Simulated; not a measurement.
**Run report: AlGaP2, Wannier-function calculation**

System: AlGaP2 (R3m, 4 atoms in the cell).
Method: maximally localised Wannier functions of PBE bands, plane waves, PAW, no spin polarisation.

The structure was built on a prototype by a generator; it need not be a known phase. The geometry comes from this level: r2SCAN. It belongs to a series of runs on one base structure; here: cation s and anion p, disentangled.

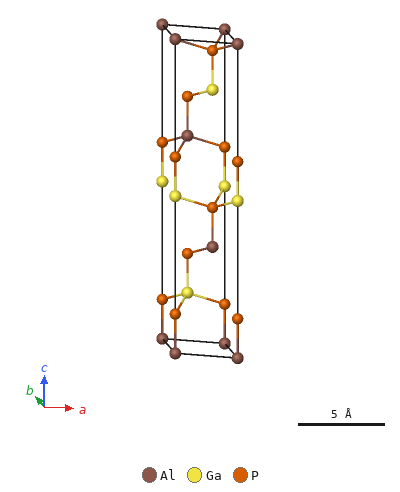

The input geometry (ball-and-stick view of the cell 3 times as large as that of the calculation, set on its symmetry axes, seen slightly off an axis). An atom can appear more than once, as a periodic image.

## Input file
```yaml
crystal:
  lattice:
    - [1.9325469429, 1.1157564977, 6.3113310738]
    - [-1.9325469429, 1.1157564977, 6.3113310738]
    - [0.0, -2.2315129954, 6.3113310738]
  atoms:
    - { symbol: Al, position: [1.0001862369, 0.0001862369, 0.0001862369] }
    - { symbol: Ga, position: [0.4998881682, 0.4998881682, 0.4998881682] }
    - { symbol: P, position: [0.3749047532, 0.3749047532, 0.3749047532] }
    - { symbol: P, position: [0.8750208418, 0.8750208418, 0.8750208418] }
kpoints:
  mp_grid: { grid: [6, 6, 6] }
  band_path:
    path:
      - [[0.0, 0.0, 0.0], [-0.5, -0.5, -0.5], [-0.5, -0.1875022500597, -0.8124977499403]]
      - [[-0.1875022500597, 0.1875022500597, -0.5], [2.691756552473e-16, 3.751941446294e-16, -0.5], [0.0, 0.0, 0.0], [1.753205466929e-16, 0.3437511250298, -0.3437511250298]]
      - [[-0.3437511250298, 3.601525558012e-16, -0.6562488749702], [-0.5, 2.301067143401e-16, -0.5], [0.0, 0.0, 0.0]]
    npoints: 10
hamiltonian:
  xc: pbe
scf:
  occupations: { method: fixed }
  n_extra_bands: 8
output:
  forces: false
  stress: false
  eigenvalues: true
  wannier:
    kmesh: [6, 6, 6]
    projections:
      - { species: Ga, l: s, shell: 4 }
      - { species: Al, l: s, shell: 3 }
      - { species: P, l: p, shell: 3 }
    minimise: true
    write_hr: true
    conv_tol: 1.0e-08
    max_iter: 3000
    disentanglement: { window: [-3.99, 19.6], frozen_window: [0.01, 8.4] }
  write_density: true
  write_potential: true
  elf: true
  volumetric_format: npy
```

## File wannier.win
```
! dft wannier90 interface
! projections by site (counted from 0) and shell: 1 4S, 0 3S, 2 3P, 3 3P
! states of the run's bands (counted from 1): 1-32
num_bands = 32
num_wann  = 8
num_iter  = 2000
conv_tol = 1e-8
conv_window = 5
dis_win_min = -3.99
dis_win_max = 19.6
dis_froz_min = 0.01
dis_froz_max = 8.4
dis_num_iter = 10000
guiding_centres = true
ws_search_size = 3 2 2
write_hr = true

begin unit_cell_cart
Ang
       1.9325469428957536        1.115756497702452             6.3113310738
      -1.9325469428957536        1.115756497702452             6.3113310738
                      0.0       -2.231512995404903             6.3113310738
end unit_cell_cart

begin atoms_frac
Al              1.0001862369             0.0001862369             0.0001862369
Ga              0.4998881682             0.4998881682             0.4998881682
P               0.3749047532             0.3749047532             0.3749047532
P               0.8750208418             0.8750208418             0.8750208418
end atoms_frac

mp_grid = 6 6 6
```

Hardware: 4 threads of Arm Neoverse V1, 24 GiB of memory available, shared host.

Launch command:
```bash
dft run input.yaml --threads 4 --pin off --max-ram 3686MiB --backend cpu --events-out ev --progress --plain --runs-dir out
```

## Output
```
basis.fft_grid_basis auto: the FFT boxes are laid along the combinations [[1, -1, 0], [0, 1, 0], [0, -1, 1]] of the cell's own vectors, 3.865, 6.694 and 3.865 Å long. The dense box has 27×45×27 points. Along the cell's own vectors, as sized, it would have 45×45×45, 2.78 times as many. Of the 6 symmetry operations that the crystal satisfies within crystal.symmetry.tolerance (time reversal apart; of a slab, those that keep its plane) the dense box along the cell's own vectors carries 6, and the one as laid loses 4 of those. basis.fft_grid_basis: typed keeps the cell's own vectors: state it where this run's energies or levels are differenced outside the engine with another run's, or held beside a run that keeps those vectors. Those combinations have planes normal to reciprocal vector 3, as the cell's own vectors have. Each planar average written beside output.write_density, output.write_potential has a row for each plane of the box: 27. The volumetric files lie along those combinations, not along the cell's own vectors: a cube or XSF file states them, and fields.json those of NumPy files.
scf.n_extra_bands = 8 over 13 filled bands (N_el = 26.0): the run solves 21 bands
Engine: dft, aarch64-unknown-linux-gnu
Pseudopotentials: kind: paw
Pseudopotential: Al, paw, valence charge 3, recommended cutoff 420 eV (normal), Al.paw
Pseudopotential: Ga, paw, valence charge 13, recommended cutoff 420 eV (normal), Ga.paw
Pseudopotential: P, paw, valence charge 5, recommended cutoff 420 eV (normal), P.paw
Functional definition: PBE
  parameter kappa = 0.804
  parameter beta = 0.06672455060314922
  exchange = pbe_x(kappa = kappa, mu = beta*pi^2/3)
  correlation = pbe_c(beta = beta)
Crystal: 4 atoms, lattice volume = 81.653 Å³
Basis set: ecut = 420 eV, 1617 PW (Γ), FFT grids on a1−a2, a2, −a2+a3
Bands: 21, of which v1, the nominal top of the filled ones, is band 13 counted from 1 (12 counted from 0)
Symmetry: 6 space group operations
Space group: R3m (ITA 160), of the structure as read, at distance tolerance 4.3e-5 Å
k-points: 32 of 216 (time reversal used)
Non-local potential: Al, projectors of the file, l = 0: 2, l = 1: 2, l = 2: 1
Non-local potential: Ga, projectors of the file, l = 0: 2, l = 1: 2, l = 2: 3, l = 3: 1
Non-local potential: P, projectors of the file, l = 0: 2, l = 1: 2, l = 2: 2
PAW form: soft (Blöchl's): semilocal exchange-correlation on the pseudo side does not see the compensation charge
PAW one-centre angular grid: Al, 110 points (default); XC on 64 Gauss nodes
PAW one-centre angular grid: Ga, 590 points (default); XC on 64 Gauss nodes
PAW one-centre angular grid: P, 110 points (default); XC on 64 Gauss nodes
Initial density: superposition of atomic densities (neutral atoms: chi_scale 0, normalization atom), corrected by the library's trained network
Initial wavefunctions: pseudopotential atomic-orbital guess
Functional: x = pbe(κ = 0.804, μ = 0.2195149727645171), c = pbe(β = 0.06672455060314922)
SCF iter   1: F=—  HF=-5833.973886 eV  |F-HF|=—  |Δ(HF+E_count)|=         —  Δρ=1.40e-3  dr2=3.33e-3  ethr=1.77e-3  ⟨swp⟩=5.0  Hψ=3047  notcnv=0  defer=183
preconditioner: auto → none  [insulator: Δε(μ)=1.584 eV  Ē_g=13.760 eV  n_scr=16 (ndim 8)  ℏωp=21.0 eV  f_vac=0.000  ε∞_Penn≈3.3]
SCF iter   2: F=—  HF=-5833.971703 eV  |F-HF|=—  |Δ(HF+E_count)|=   2.18e-3  Δρ=9.76e-4  dr2=8.64e-4  ethr=1.28e-5  ⟨swp⟩=3.0  Hψ=1515  notcnv=0  defer=192
SCF iter   3: F=—  HF=-5833.971453 eV  |F-HF|=—  |Δ(HF+E_count)|=   2.50e-4  Δρ=3.35e-4  dr2=8.97e-5  ethr=3.32e-6  ⟨swp⟩=2.0  Hψ=1100  notcnv=0  defer=190
SCF iter   4: F=—  HF=-5833.971513 eV  |F-HF|=—  |Δ(HF+E_count)|=   5.99e-5  Δρ=1.45e-4  dr2=5.05e-5  ethr=3.45e-7  ⟨swp⟩=2.0  Hψ=1071  notcnv=0  defer=183
SCF iter   5: F=—  HF=-5833.971503 eV  |F-HF|=—  |Δ(HF+E_count)|=   9.96e-6  Δρ=5.68e-5  dr2=2.44e-6  ethr=1.94e-7  ⟨swp⟩=3.0  Hψ=1078  notcnv=0  defer=179
SCF iter   6: F=—  HF=-5833.971505 eV  |F-HF|=—  |Δ(HF+E_count)|=   2.64e-6  Δρ=1.70e-5  dr2=1.71e-7  ethr=9.37e-9  ⟨swp⟩=2.0  Hψ=1016  notcnv=0  defer=186
SCF iter   7: F=-5833.971506 eV  HF=-5833.971506 eV  |F-HF|=1.56e-8  |Δ(HF+E_count)|=   2.41e-7  Δρ=5.97e-6  dr2=3.62e-8  ethr=3.85e-10  ⟨swp⟩=10.6  Hψ=3979  notcnv=0
SCF 1 converged in 7 iterations: F = -5833.971506 eV  dr2 = 3.62e-8
  greatest PAW one-centre occupation: 0.994 electrons in one spin orbital (limit 2), on the Ga atom at site 1 (counted from 0), in its partial waves of l = 2
NSCF: frozen V_eff on 73 k-points
NSCF: frozen V_eff on 34 k-points
the Wannier pass solved 34 of the 216 points of its mesh, and has the states at the others by symmetry: states obtained by the crystal's operations at points that were solved too leave a residual of 1.93e-13 eV (read by the count's bands and the next), within 5.56e-6 eV
NSCF: frozen V_eff on 34 k-points
the Wannier pass solved 34 of the 216 points of its mesh, and has the states at the others by symmetry: states obtained by the crystal's operations at points that were solved too leave a residual of 2.20e-13 eV (read by the count's bands and the next), within 5.56e-6 eV
NSCF: frozen V_eff on 34 k-points
the Wannier pass solved 34 of the 216 points of its mesh, and has the states at the others by symmetry: states obtained by the crystal's operations at points that were solved too leave a residual of 3.25e-13 eV (read by the count's bands and the next), within 5.56e-6 eV
SCF converged after 7 iterations
Free energy (F): -5833.971506 eV
Harris-Foulkes:  -5833.971506 eV  (|F-HF|=1.56e-8)
Internal energy: -5833.971506 eV  (E = F + TS)
E sigma→0 (E₀):  -5833.971506 eV
Fermi energy:    6.011192 eV
--- Per-component energies (eV) ---
  E_band       = -62.820914
  E_kinetic    = 279.931450
  E_local      = -2654.229966  (includes V_loc(G=0)·N_el)
  E_nonlocal   = 503.606515
  E_hartree    = 1223.750313
  E_xc         = -232.184116
  E_vxc        = -208.913260  (∫ρ·V_xc dr)
  E_paw        = -3595.496308  (= ΣΔE_a)
  E_vpaw       = -430.715428  (= ΣTr[D̂ρ^β])
  E_aug_tail   = -0.000106  (compensation charges beyond the density's cutoff)
  E_ewald      = -1359.349286
  E_smearing   = -0.000000  (= −TS)
  E_closure    = -0.000000  (closes the sum)
  Σ components = -5833.971506   (vs F -5833.971506, Δ=0.00e0)
--- Band table (eV; the first three rows and the last of 32) ---
  k-point 0: bands = ["-8.3518", "-8.2961", "-8.2961", "-8.2145", "-8.2145", "-5.9784", "-4.0843", "-0.0501", "5.0457", "5.0457", "5.9863", "6.0112", "6.0112", "7.8673", "8.9091", "10.2133", "10.2133", "10.2136", "10.7497", "10.7497", "14.2630"]
  k-point 1: bands = ["-8.3523", "-8.3024", "-8.2872", "-8.2193", "-8.2131", "-5.6745", "-3.8934", "0.1754", "3.5264", "4.2451", "4.7415", "5.4605", "5.5717", "8.9504", "9.6194", "10.0024", "10.8671", "11.0489", "11.2592", "11.6756", "13.7494"]
  k-point 2: bands = ["-8.3680", "-8.2998", "-8.2719", "-8.2279", "-8.2073", "-4.8366", "-3.5218", "0.3365", "2.0525", "2.2508", "4.2948", "4.4535", "4.6548", "8.6409", "9.1198", "10.6008", "11.7110", "12.2435", "12.2579", "13.4715", "13.6093"]
  k-point 31: bands = ["-8.3530", "-8.2962", "-8.2962", "-8.2144", "-8.2144", "-5.4500", "-5.0424", "2.2034", "2.7866", "5.2956", "5.2956", "5.6037", "5.6037", "8.3725", "9.0579", "10.8700", "10.8700", "10.9837", "10.9837", "12.3533", "12.8561"]
Wannier search: line search 1 of at most 3000: gauge-dependent spread (as the search counts it) 11.5474278 Å², largest recent change 1.1e1 Å² and fall left 5.6e0 Å² against conv_tol 1.0e-8 Å², 0 stops escaped
WARN: [file] by an estimate from the overlaps, the levels of the selected subspace lie 0.021 eV from the frozen bands on average, midway between mesh points. Up to 0.02 eV counts as a good interpolation. More projections, another frozen window or a finer output.wannier.kmesh can bring them closer
WARN: [file] 116 periodic images of 116 elements of H(R) lie 4.88e-4 to 1.95e-3 Å beyond their element's nearest image, near the 9.77e-4 Å window within which an element is shared among its images; whether they share it moves the interpolated H(k) by 3.6e-2 eV (Frobenius norm, root mean square over the Brillouin zone); at the model's own mesh points H(k) does not change
```

## File rho_z.tsv
```
# z_ang	rho[e/angstrom^3]
# format = dft-planar-average/11
# lattice	1.932546943	1.115756498	6.311331074
# lattice	-1.932546943	1.115756498	6.311331074
# lattice	0.000000000	-2.231512995	6.311331074
# sites	4
# site	13	1.932546943	1.115756498	6.314857282
# site	31	0.000000000	0.000000000	9.464879188
# site	15	0.000000000	0.000000000	7.098444056
# site	15	0.000000000	0.000000000	16.567638687
0.000000	1.858067e-1
0.247934	1.899129e-1
0.495868	1.938121e-1
0.743802	1.983844e-1
0.991736	2.044318e-1
1.239670	2.114135e-1
1.487604	2.180541e-1
1.735538	2.244907e-1
1.983472	2.347577e-1
2.231406	2.602244e-1
2.479340	3.255757e-1
2.727274	4.621126e-1
2.975208	6.617793e-1
3.223142	8.256919e-1
3.471076	8.288142e-1
3.719010	6.703503e-1
3.966944	4.741755e-1
4.214878	3.388483e-1
4.462812	2.723063e-1
4.710746	2.427994e-1
4.958680	2.258658e-1
5.206614	2.120417e-1
5.454548	1.997103e-1
5.702482	1.897579e-1
5.950416	1.832490e-1
6.198350	1.808179e-1
6.446284	1.821817e-1
```

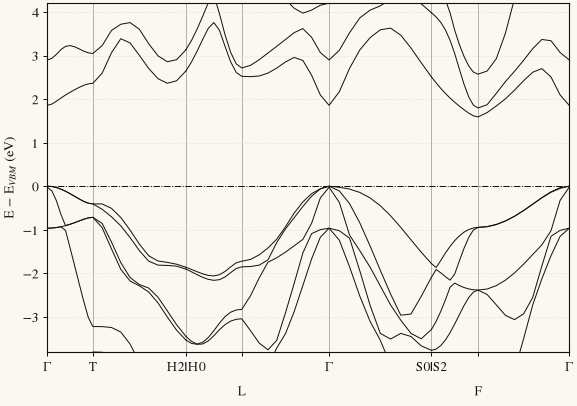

Band structure along Γ–T–H2|H0–L–Γ–S0|S2–F–Γ, with energies from the valence-band top. There is a gap of 1.59 eV on this path, indirect, from Γ to F.

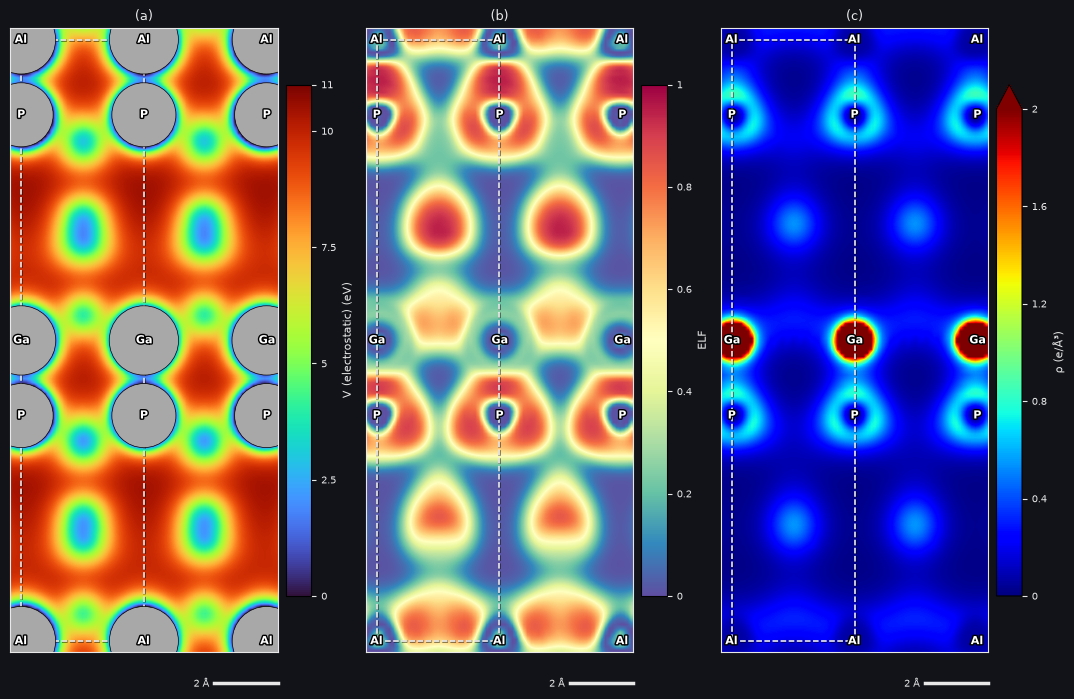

(a) electrostatic potential energy of an electron; (b) ELF; (c) valence pseudo-density on the (100) plane of the conventional cell. Grey discs, where drawn, cover atomic cores. Al–P (2.37 Å): ρ at the midpoint is about 0.53 e/Å³; the ELF peaks at about 0.95 between the atoms, which marks a shared electron pair. Away from the nuclei the density in this plane falls to 0.02 e/Å³ at its lowest. Outside the cores the potential energy rises away from the atoms and is highest about 2.4 Å from the nearest atoms; outside the discs it spans about 10 eV, and its zero is arbitrary. Core electrons are frozen (PAW), so the fields are smoothed inside the atomic spheres.

## Key numbers

| quantity | value |
| --- | --- |
| outcome | converged |
| space group (tolerance 0.01 Å) | R3m (160) |
| electrons treated | 26 |
| free energy | −5833.9715 eV |
| total spread of the Wannier functions | 28.885 Å² |
| Fermi energy | 6.011 eV |
| gap on the k-point mesh | 1.59 eV |
| wall time | 12 s (CPU time 43 s) |
| peak memory | 0.57 GiB |
